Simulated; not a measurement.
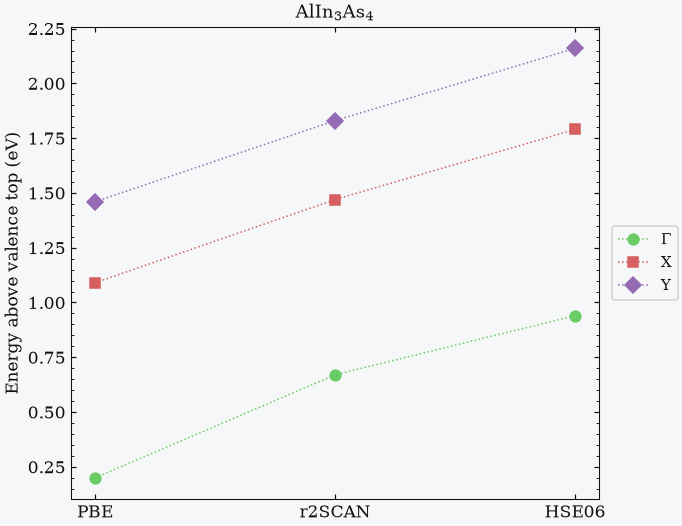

Lowest conduction level at each named k point, counted from the valence-band top at Γ, by several methods on one cell of AlIn₃As₄ (ordered alloy on zincblende lattice), space group I-42m (No. 121), 8 atoms in the primitive cell, relaxed with r2SCAN; a = 5.997 Å, c = 11.978 Å (tetragonal axes). All runs are without spin-orbit coupling and carry no moments. In reduced coordinates of the cell that was run, X is (0.5, −0.5, 0) and Y is (0.5, −0.5, 0.125).

| method | program | Γ (eV) | X (eV) | Y (eV) |
| --- | --- | --- | --- | --- |
| PBE | unnamed code | 0.20 | 1.09 | 1.46 |
| r2SCAN | unnamed code | 0.67 | 1.47 | 1.83 |
| HSE06 | unnamed code | 0.94 | 1.79 | 2.16 |

One method is left out: PBE0. Predict its row. It was run as: PBE0, built-in PAW set, 4×4×4 k mesh, 420 eV cutoff, fixed occupations.

PBE0 keeps the long-range exact exchange that HSE06 screens off, so it lies above HSE06, here by 0.56 eV at Γ. PBE0 gives 1.50 eV at Γ, 2.40 eV at X and 2.76 eV at Y, which is +1.30 eV from PBE at Γ.

Does PBE0 shift these levels rigidly from PBE?

The shifts are +1.30 eV at Γ, +1.31 eV at X and +1.30 eV at Y, and at points that aren't plotted +1.43 eV (N), +1.34 eV (P), +1.19 eV (Z) and +1.24 eV (Σ): over the named points that both runs hold, a spread of 0.24 eV on a mean of 1.30 eV, so one shift describes them only roughly.

How do the methods rank at Γ?

From low to high: PBE 0.20, r2SCAN 0.67, HSE06 0.94, PBE0 1.50 eV.

Settings. PBE: built-in PAW set, 6×6×6 k mesh, 420 eV cutoff, Fermi-Dirac smearing of 0.02 eV. r2SCAN: built-in PAW set, 6×6×6 k mesh, 500 eV cutoff, fixed occupations. HSE06: built-in PAW set, 4×4×4 k mesh, 420 eV cutoff, fixed occupations.

Spin-orbit coupling is left out, which matters for In and As. The cell was built by a generator and needn't be a form met in nature. r2SCAN, HSE06 and PBE0: the PAW data sets were made with another functional. LDA, GGA and most meta-GGA functionals understate gaps. HSE06 and PBE0: the k mesh is thin for exact exchange. In reduced coordinates of the cell that was run, N is (0.5, 0, 0), P is (0.75, −0.25, −0.25), Z is (0.5, 0.5, −0.5) and Σ is (0.313, −0.313, 0.313).

Wall time of the runs with 8 atoms in the input: PBE band structure, 7.9 s; r2SCAN single point, 8.8 s; PBE0 single point, 2.3 min; HSE06 single point, 2.4 min. They ran on 4 threads of AMD EPYC 9R45 (Zen 5). Launch command: `dft run input.yaml --threads 4 --pin off --max-ram 6451MiB --backend cpu --events-out ev --progress --plain --runs-dir out`. This isn't a like-for-like benchmark. The hosts were shared, and the program was a development build.
